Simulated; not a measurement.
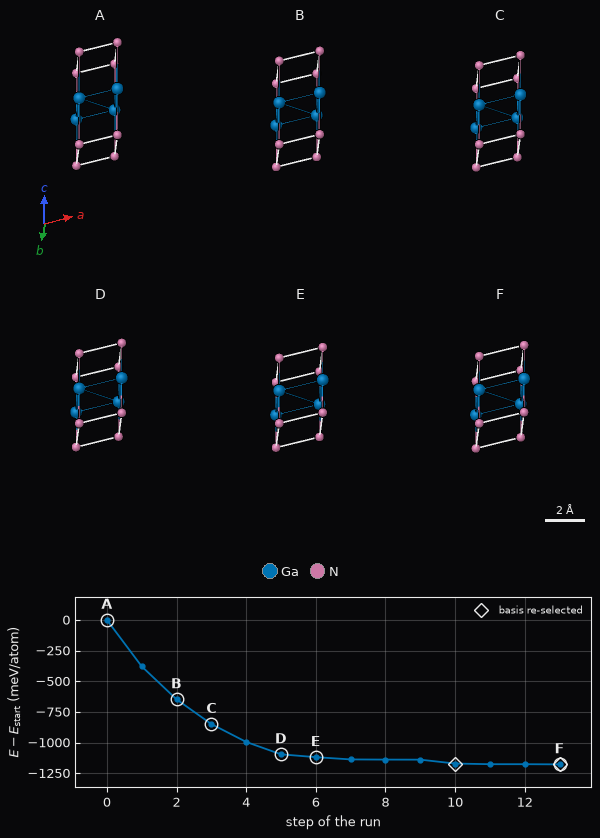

Frames of a relaxation of crystalline GaN (a generated structure, set up in P6/mmm) (coarse preliminary run), marked on the history of the run. The picture is a ball-and-stick view of the cell of the calculation, seen from a free direction.

Method: DFT PBE, scalar-relativistic, plane waves, PAW. Set-up: plane-wave cutoff 420 eV; k-point mesh 12 × 12 × 4; occupations gaussian; smearing width 0.1 eV; no spin polarisation; cell and atoms relaxed; force threshold 0.04 eV/Å; at most 70 steps.

> Describe the path.

After 11 accepted moves (13 points after the start) the energy has fallen by 1178 meV per atom. All forces vanish by symmetry, so only the cell relaxes. The pressure goes from 25.14 to 0.10 GPa. At 2 points the geometry stayed and the basis and grid were re-selected for the new cell (energy shift of 31.8 meV per atom at most each time). No atom moves by more than 0.005 Å relative to the cell. The volume changes by +0.2 %, with a = b 2.235 → 2.627 Å (+17.6 %), c 5.626 → 4.080 Å (−27.5 %). Near-neighbour distances that change, for instance: Ga–N 2.813 → 2.040 Å, Ga–Ga 2.235 → 2.627 Å. The space group stays P6/mmm (No. 191). The run took 18 s on 1 thread of Arm Neoverse V2, on a shared host, peak memory 0.29 GiB. Energy changes below include the shifts from bases selected anew. From step 0 to 2: volume +1.6 %, energy −648 meV per atom. From step 2 to 3: volume −2.0 %, energy −201 meV per atom. From step 3 to 5: volume −5.7 %, energy −247 meV per atom. From step 5 to 6: volume −1.9 %, energy −23.0 meV per atom. From step 6 to 13: volume +8.9 %, energy −58.7 meV per atom.

```
step  E − E(0), meV/atom  pressure, GPa  volume, Å³/atom                      note
   0                0.00          25.14           12.168                          
   1             -379.10          11.89           12.387                          
   2             -648.04           4.23           12.359                          
   3             -849.32           1.02           12.109                          
   4             -995.28           1.67           11.751                          
   5            -1096.40           3.65           11.418                          
   6            -1119.44           9.93           11.199                          
   7            -1137.93           1.03           11.674                          
   8            -1139.37           1.61           11.662                          
   9            -1139.85           0.10           11.790                          
  10            -1171.67           3.00           11.790  same geometry, new basis
  11            -1176.84           0.75           12.093                          
  12            -1176.87          -0.03           12.196                          
  13            -1178.13           0.10           12.196  same geometry, new basis
```
